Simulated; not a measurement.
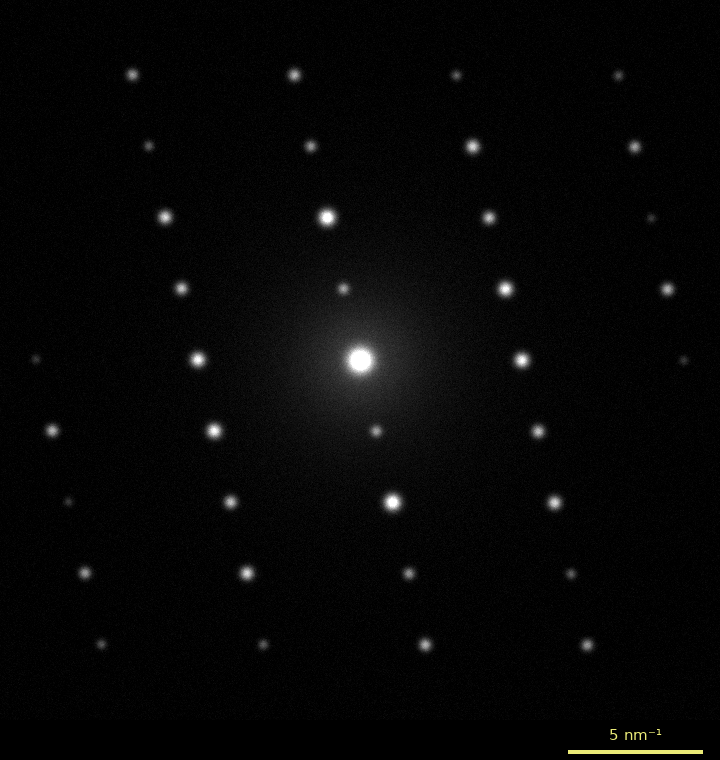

Computed electron diffraction pattern, 200 kV, single scattering only, B = 0.5 Å².

**Describe the geometry of this pattern.**

The spots form a centred rectangular net whose two shortest vectors correspond to d = 3.65 Å and 1.65 Å, 77.0° apart.

**What is the point symmetry of the pattern, intensities included?**

2mm.

**What was simulated?**

This cannot be fixed from one zone alone; the pattern is [101] of Co, space group Cmcm (No. 63), a = 2.380 Å, b = 7.299 Å, c = 2.399 Å. The net vectors are 0 2 0 and 1 1 -1. Structure: coordinates from a relaxation with DFT, PBEsol, plane waves (420 eV) with PAW, scalar-relativistic; the starting structure was generated, so it need not be a known form of this composition.

The PBEsol relaxation behind this (2 atoms in its input) needed 4 min of wall time on 2 threads of Arm Neoverse V1. The host was shared, and the program was a development build.
